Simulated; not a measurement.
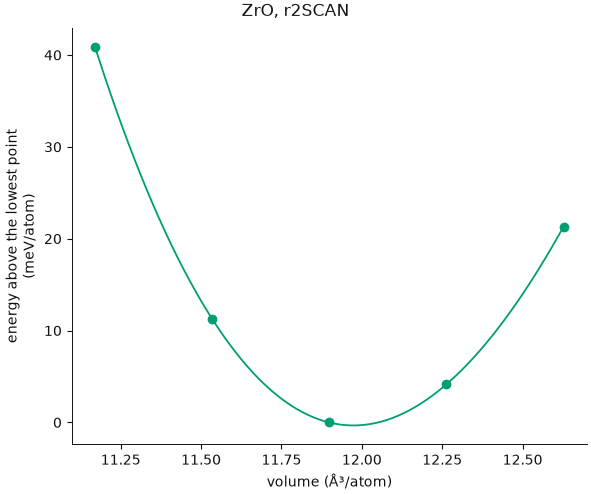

Plotted: energy above the lowest point against volume for ZrO, space group Fm-3m (No. 225) (one of a set of cubic test structures, which need not be the stable phase).

Computed with a development build: equation of state of a cubic crystal from periodic Kohn-Sham density functional theory without spin, third-order Birch-Murnaghan fit to the free energies; pressure of the converged LAPW basis. Level: r2SCAN.

```
                setting                   value
         structure type               rock salt
          atoms in cell                       2
     space group number                     225
       lattice centring  face-centred primitive
                 k mesh                13×13×13
      occupation method             Fermi–Dirac
       occupation width                  0.1 eV
               datasets       all-electron LAPW
      density tolerance                1e-09 eV
                  bands                      23
     dirac inner shells                      no
                nucleus                   point
search for lower states                 default
```

From this curve and the settings, what does the calculation give for the pressure at the same points?

The pressure falls from 17.6 GPa at volume 11.17 Å³/atom to −10.1 GPa at 12.63 Å³/atom, and changes sign near 11.98 Å³/atom.

| volume (Å³/atom) | pressure (GPa) |
| --- | --- |
| 11.17 | 17.6 |
| 11.53 | 8.7 |
| 11.90 | 1.4 |
| 12.26 | −4.9 |
| 12.63 | −10.1 |

Note: cubic model structure, not the ambient form.
